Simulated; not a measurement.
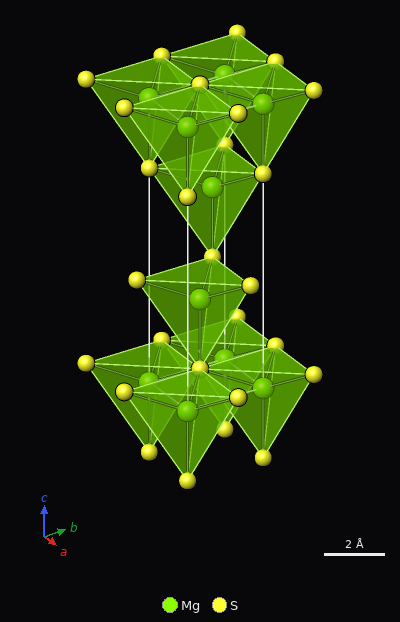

*The input geometry (polyhedral view of the cell 3 times as large as that of the calculation, set on its symmetry axes, seen slightly off an axis; polyhedra are completed across the faces of the cell). An atom can appear more than once, as a periodic image.*

# Band-structure calculation of MgS

MgS (R3m, 2 atoms in the cell), computed with DFT, r2SCAN, plane waves, PAW, no spin polarisation.

The structure was built on a prototype by a generator. The geometry comes from this level: r2SCAN (a point of a series of strains). It belongs to a series of runs on one base structure; here: epitaxial_111 strain -2.0%.

Input file
```yaml
crystal:
  lattice:
    - [0.06685126, 2.8411105644, 2.8411105644]
    - [2.8411105644, 0.06685126, 2.8411105644]
    - [2.8411105644, 2.8411105644, 0.06685126]
  atoms:
    - { symbol: Mg, position: [0.0022259132, 0.0022259132, 0.0022259132] }
    - { symbol: S, position: [0.2477740868, 0.2477740868, 0.2477740868] }
kpoints:
  mp_grid: { grid: [8, 8, 8] }
  band_path:
    path:
      - [0.0, 0.0, 0.0]
      - [-0.5, -0.5, 0.0]
      - [-0.375, -0.375, 0.25]
      - [-0.375, 0.0, 0.375]
      - [0.0, 0.0, 0.5]
      - [-0.5, -0.25, 0.25]
    npoints: 1
hamiltonian:
  xc: r2scan
scf:
  occupations: { method: fixed }
  n_extra_bands: 4
output:
  forces: true
  stress: true
  eigenvalues: true
  write_density: true
  write_potential: true
  elf: true
  volumetric_format: npy
```

Run on 2 threads of AMD EPYC (Zen 3), 288 GiB of memory available, shared host.

Command:
```bash
dft run input.yaml --threads 2 --pin off --max-ram 20275MiB --backend cpu --events-out ev --progress --plain --runs-dir out
```

Output
```
scf.n_extra_bands = 4 over 8 filled bands (N_el = 16.0): the run solves 12 bands
Engine: dft, x86_64-unknown-linux-gnu
Pseudopotentials: kind: paw
Pseudopotential: Mg, paw, valence charge 10, recommended cutoff 500 eV (meta_gga), Mg.paw
Pseudopotential: S, paw, valence charge 6, recommended cutoff 500 eV (meta_gga), S.paw
Functional definition: r2SCAN
  parameter k0 = 0.174
  parameter k1 = 0.065
  parameter a1 = 4.9479
  exchange = r2scan_x(k0 = k0, k1 = k1, a1 = a1)
  correlation = r2scan_c
Crystal: 2 atoms, lattice volume = 44.248 Å³
Basis set: ecut = 500 eV, 1123 PW (Γ), exchange–correlation on 120×120×120 points (64 copies of the dense FFT grid, shifted against one another)
Bands: 12, of which v1, the nominal top of the filled ones, is band 8 counted from 1 (7 counted from 0)
Symmetry: 6 space group operations
Space group: R3m (ITA 160), of the structure as read, at distance tolerance 3.5e-5 Å
k-points: 65 of 512 (time reversal used)
Non-local potential: Mg, projectors of the file, l = 0: 3, l = 1: 2, l = 2: 1
Non-local potential: S, projectors of the file, l = 0: 2, l = 1: 2, l = 2: 2
PAW form: soft (Blöchl's): semilocal exchange-correlation on the pseudo side does not see the compensation charge
PAW frozen core: Mg, regenerated for the run's functional (the file was generated under x = pbe(κ = 0.804, μ = 0.2195149727645171), c = pbe(β = 0.06672455060314922))
PAW frozen core: S, regenerated for the run's functional (the file was generated under x = pbe(κ = 0.804, μ = 0.2195149727645171), c = pbe(β = 0.06672455060314922))
PAW one-centre angular grid: Mg, 302 points (default); XC on 224 Gauss nodes
PAW one-centre angular grid: S, 302 points (default); XC on 160 Gauss nodes
Initial density: superposition of atomic densities (neutral atoms: chi_scale 0, normalization atom), corrected by the library's trained network
Initial wavefunctions: pseudopotential atomic-orbital guess
Functional: x = r2scan, c = r2scan; τ floored in thin density (d = 2e-4 eV/Å³)
SCF iter   1: F=—  HF=-2835.472104 eV  |F-HF|=—  |Δ(HF+E_count)|=         —  Δρ=6.20e-3  dr2=6.45e-3  dr2_τ=7.53e-3  ethr=1.77e-3  ⟨swp⟩=4.6  Hψ=4313  notcnv=0  defer=122
preconditioner: auto → none  [insulator: Δε(μ)=4.138 eV  Ē_g=12.036 eV  n_scr=14 (ndim 8)  ℏωp=15.8 eV  f_vac=0.014  ε∞_Penn≈2.7]
SCF iter   2: F=—  HF=-2835.499926 eV  |F-HF|=—  |Δ(HF+E_count)|=   2.78e-2  Δρ=2.42e-3  dr2=1.64e-3  dr2_τ=4.78e-5  ethr=4.03e-5  ⟨swp⟩=2.8  Hψ=2018  notcnv=0  defer=127
SCF iter   3: F=—  HF=-2835.500148 eV  |F-HF|=—  |Δ(HF+E_count)|=   2.22e-4  Δρ=6.04e-4  dr2=1.08e-4  dr2_τ=8.08e-6  ethr=1.02e-5  ⟨swp⟩=3.0  Hψ=1432  notcnv=0  defer=128
SCF iter   4: F=—  HF=-2835.500146 eV  |F-HF|=—  |Δ(HF+E_count)|=   2.02e-6  Δρ=9.90e-5  dr2=3.10e-6  dr2_τ=6.65e-7  ethr=6.77e-7  ⟨swp⟩=2.0  Hψ=1038  notcnv=0  defer=128
SCF iter   5: F=—  HF=-2835.500147 eV  |F-HF|=—  |Δ(HF+E_count)|=   1.24e-6  Δρ=2.04e-5  dr2=8.94e-8  dr2_τ=3.87e-9  ethr=1.94e-8  ⟨swp⟩=2.4  Hψ=1137  notcnv=0
SCF iter   6: F=-2835.500147 eV  HF=-2835.500147 eV  |F-HF|=1.11e-9  |Δ(HF+E_count)|=   6.56e-8  Δρ=2.18e-6  dr2=1.53e-9  dr2_τ=1.76e-10  ethr=5.59e-10  ⟨swp⟩=8.2  Hψ=5722  notcnv=0
SCF 1 converged in 6 iterations: F = -2835.500147 eV  dr2 = 1.53e-9
  greatest PAW one-centre occupation: 1.000 electrons in one spin orbital (limit 2), on the Mg atom at site 0 (counted from 0), in its partial waves of l = 0
NSCF: frozen V_eff on 6 k-points
SCF converged after 6 iterations
Free energy (F): -2835.500147 eV
Harris-Foulkes:  -2835.500147 eV  (|F-HF|=1.11e-9)
Internal energy: -2835.500147 eV  (E = F + TS)
E sigma→0 (E₀):  -2835.500147 eV
Fermi energy:    3.132435 eV
--- Per-component energies (eV) ---
  E_band       = -383.861382
  E_kinetic    = 184.017880
  E_local      = -1873.293778  (includes V_loc(G=0)·N_el)
  E_nonlocal   = 123.765295
  E_hartree    = 679.246455
  E_xc         = -120.218184
  E_vxc        = -135.703912  (∫ρ·V_xc dr)
  E_paw        = -905.741285  (= ΣΔE_a)
  E_vpaw       = -48.246395  (= ΣTr[D̂ρ^β])
  E_aug_tail   = -0.000000  (compensation charges beyond the density's cutoff)
  E_vtau       = 7.106269  (kinetic-family band-sum trace: ∫τ·v_τ [+ j·A + Jᵃ·Aᵃ] dr)
  E_ewald      = -923.140553
  E_core_change = -0.135975  (= ΣΔE_core)
  E_smearing   = -0.000000  (= −TS)
  E_closure    = -0.000000  (closes the sum)
  Σ components = -2835.500147   (vs F -2835.500147, Δ=0.00e0)
--- Forces (eV/Å), atoms counted from 1 ---
  atom   1  Mg     0.00034553     0.00034553     0.00034553
  atom   2  S     -0.00031289    -0.00031289    -0.00031289
  max |Σ_I F_I| component: 3.26e-5 eV/Å
--- Stress (GPa, compression-positive) ---
        1.546151      -0.790308      -0.790308
       -0.790308       1.546151      -0.790308
       -0.790308      -0.790308       1.546151
  P = ⅓ Tr σ = 1.5462 GPa (15.462 kbar)
--- Band table (eV; the first three rows and the last of 65) ---
  k-point 0: bands = ["-73.3903", "-38.4941", "-38.4941", "-38.4895", "-8.7745", "2.8981", "3.1324", "3.1324", "7.3027", "11.3963", "11.8619", "11.8619"]
  k-point 1: bands = ["-73.3903", "-38.4946", "-38.4942", "-38.4896", "-8.6771", "2.4234", "2.8793", "3.0690", "7.9383", "11.5660", "11.7144", "12.0469"]
  k-point 2: bands = ["-73.3903", "-38.4957", "-38.4944", "-38.4898", "-8.4243", "1.2094", "2.7581", "2.9255", "8.7672", "11.6392", "11.7535", "11.9803"]
  k-point 64: bands = ["-73.3902", "-38.4945", "-38.4945", "-38.4923", "-8.0914", "-0.2502", "2.8404", "2.8404", "9.1139", "11.4861", "11.4861", "12.4042"]
```

File rho_z.tsv
```
# z_ang	rho[e/angstrom^3]
# format = dft-planar-average/11
# lattice	0.066851260	2.841110564	2.841110564
# lattice	2.841110564	0.066851260	2.841110564
# lattice	2.841110564	2.841110564	0.066851260
# sites	2
# site	12	0.012796936	0.012796936	0.012796936
# site	16	1.424471161	1.424471161	1.424471161
0.000000	1.108211e0
0.133950	1.076955e0
0.267900	9.182403e-1
0.401849	7.094411e-1
0.535799	5.279648e-1
0.669749	4.112867e-1
0.803699	3.527902e-1
0.937648	3.266938e-1
1.071598	3.131004e-1
1.205548	3.035458e-1
1.339498	2.937614e-1
1.473448	2.794641e-1
1.607397	2.578661e-1
1.741347	2.292664e-1
1.875297	1.966508e-1
2.009247	1.640173e-1
2.143196	1.346173e-1
2.277146	1.101368e-1
2.411096	9.085023e-2
2.545046	7.633774e-2
2.678995	6.611886e-2
2.812945	6.012243e-2
2.946895	5.896927e-2
3.080845	6.471843e-2
3.214795	8.582650e-2
3.348744	1.445330e-1
3.482694	2.721577e-1
3.616644	4.833845e-1
3.750594	7.468708e-1
3.884543	9.840929e-1
```

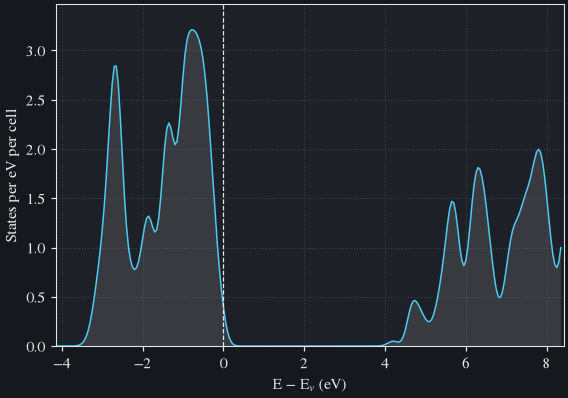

*Density of states (the curve is built from the levels of the k mesh with Gaussians 0.3 eV wide, which also blur the band edges), with energies from the valence-band top.*

There is a gap of 4.17 eV on the k-point mesh. Small ripples come from the finite k-point mesh.

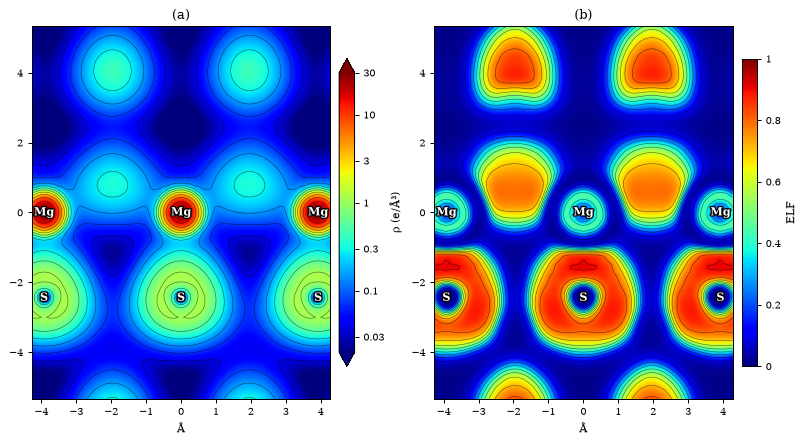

*(a) valence charge density (pseudo); (b) electron localisation function on the (100) plane of the conventional cell.*

Mg–S (2.45 Å): ρ is about 0.38 e/Å³ halfway; the ELF is about 0.85 at the midpoint. Away from the nuclei the density in this plane falls to 0.01 e/Å³ at its lowest. The plotted fields are those of the smooth pseudo-waves, so they aren't physical inside the PAW spheres.

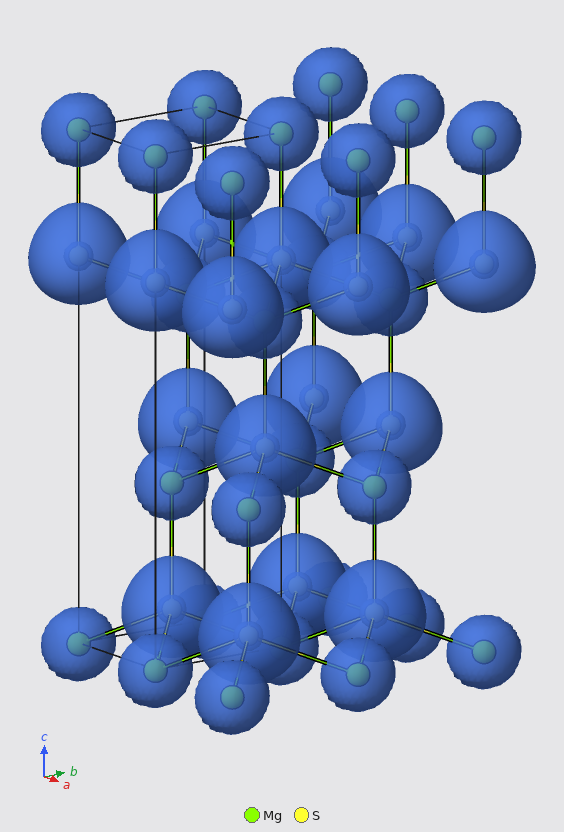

*Isosurface of the valence charge density (pseudo) at 0.6 e/Å³ (blue), seen slightly off an axis. Sticks mark near contacts. The outline is the cell set on symmetry axes.*

At this value the density breaks into separate islands; it holds about 70 % of the electrons treated as valence (semicore included). It is pinched off along the Mg–S (2.43 Å) contacts. On the grid the lowest density along these lines, outside the cores, is 0.27 e/Å³ (Mg–S, 2.43 Å).

Results in brief

```csv
quantity,value
outcome,converged
space group (tolerance 0.01 Å),R3m (160)
electrons treated,16
free energy,−2835.5001 eV
Fermi energy,3.132 eV
gap on the k-point mesh,4.17 eV
pressure,1.55 GPa
largest force (length of the vector),0.001 eV/Å
wall time,3.5 s (CPU time 6.9 s)
peak memory,0.67 GiB
```
